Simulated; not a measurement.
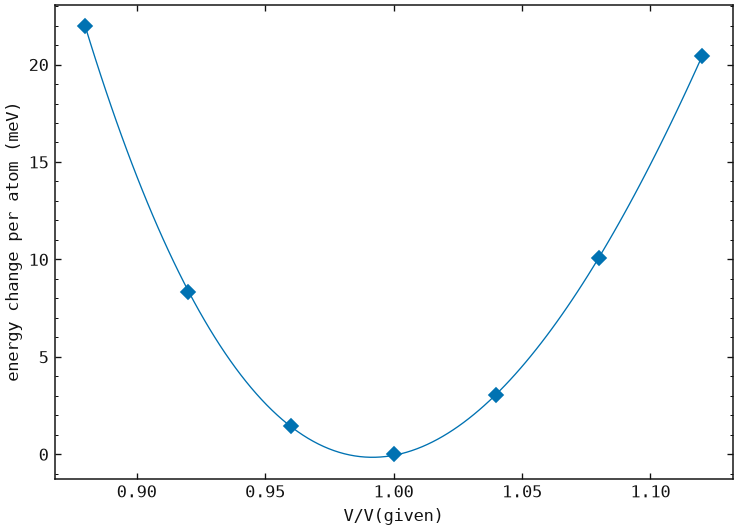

The figure shows the energy change per atom against V/V(given).

Computed with an electronic-structure code: plane-wave DFT, scalar-relativistic PAW made under PBE with cores redone for the functional, no dispersion; the given relaxed cell is scaled uniformly, energy at zero smearing counts from the unscaled cell, pressure at the given Fermi-Dirac smearing is positive in compression. Level: r2SCAN, no spin polarisation.

For which of these solids was it computed?
A. Sn, P6/mmm (No. 191), 27.1 Å³/atom
B. Yb, Pm-3m (No. 221), 35.7 Å³/atom
C. C, P6/mmm (No. 191), 13.0 Å³/atom

B, Yb: energy change per atom from 0.00 meV to 21.97 meV, V0 35.4 Å³/atom, B0 13.3 GPa. The others give: Sn, energy change per atom from 0.00 meV to 88.55 meV, V0 27.35 Å³/atom, B0 49.7 GPa; C, energy change per atom from 0 meV to 130 meV, V0 13.05 Å³/atom, B0 181 GPa.

Run times: 21 timed runs behind this (r2SCAN equation of state) took 8.7 to 33 s of wall time each (median 13 s), on one thread of Intel Xeon Platinum 8259CL (Skylake/Cascade Lake). The hosts were shared, so the times are rough. The program was a development build.
